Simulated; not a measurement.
System: Ba (space group P6_3/mmc).

Computed with an electronic-structure code: plane-wave DFT, scalar-relativistic PAW made under PBE with cores redone for the functional, no dispersion; the given relaxed cell is scaled uniformly, energy at zero smearing counts from the unscaled cell, pressure at the given Fermi-Dirac smearing is positive in compression. All runs: no spin polarisation.

- wave cutoff: 420 eV
- smearing width: 0.1 eV
- k mesh: 10×10×5

V(given) differs: LDA 53.25 Å³/atom, PBEsol 57.93 Å³/atom.

What does the calculation give for the energy change per atom against V/V(given), with one curve for each functional? The cases: LDA; PBEsol.

The fitted equilibrium volumes, smallest first, are LDA 52.90, PBEsol 57.81 Å³/atom. The fitted bulk moduli, smallest first, are PBEsol 8.30, LDA 9.15 GPa.

LDA:
```json
{"V/V(given)": "0.88", "energy change per atom (meV)": "22.54"}
{"V/V(given)": "0.92", "energy change per atom (meV)": "8.93"}
{"V/V(given)": "0.96", "energy change per atom (meV)": "1.70"}
{"V/V(given)": "1.00", "energy change per atom (meV)": "0.00"}
{"V/V(given)": "1.04", "energy change per atom (meV)": "3.08"}
{"V/V(given)": "1.08", "energy change per atom (meV)": "10.30"}
{"V/V(given)": "1.12", "energy change per atom (meV)": "21.13"}
```

PBEsol:
```json
{"V/V(given)": "0.88", "energy change per atom (meV)": "23.99"}
{"V/V(given)": "0.92", "energy change per atom (meV)": "9.97"}
{"V/V(given)": "0.96", "energy change per atom (meV)": "2.25"}
{"V/V(given)": "1.00", "energy change per atom (meV)": "0.00"}
{"V/V(given)": "1.04", "energy change per atom (meV)": "2.50"}
{"V/V(given)": "1.08", "energy change per atom (meV)": "9.17"}
{"V/V(given)": "1.12", "energy change per atom (meV)": "19.51"}
```

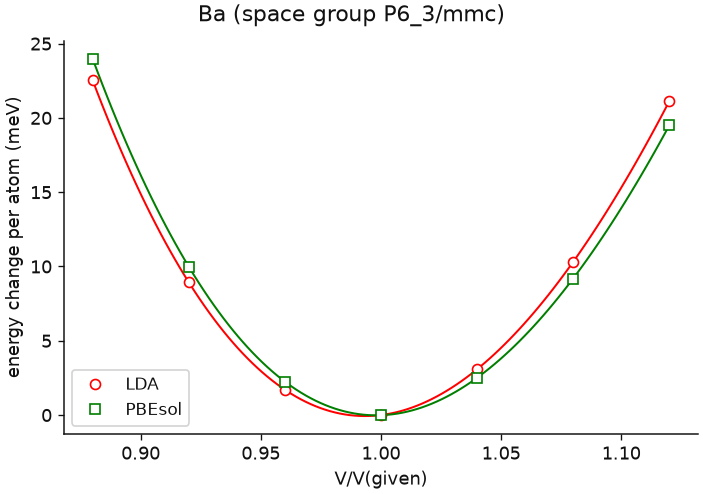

Time and hardware: 14 timed runs behind this (inputs of 2 atoms) needed 0.97 to 1.8 s of wall time each (median 1.3 s), on 2 threads of Arm Neoverse V2 or Intel Xeon 6975P-C (Granite Rapids). The hosts were shared with other jobs. The program was a development build.
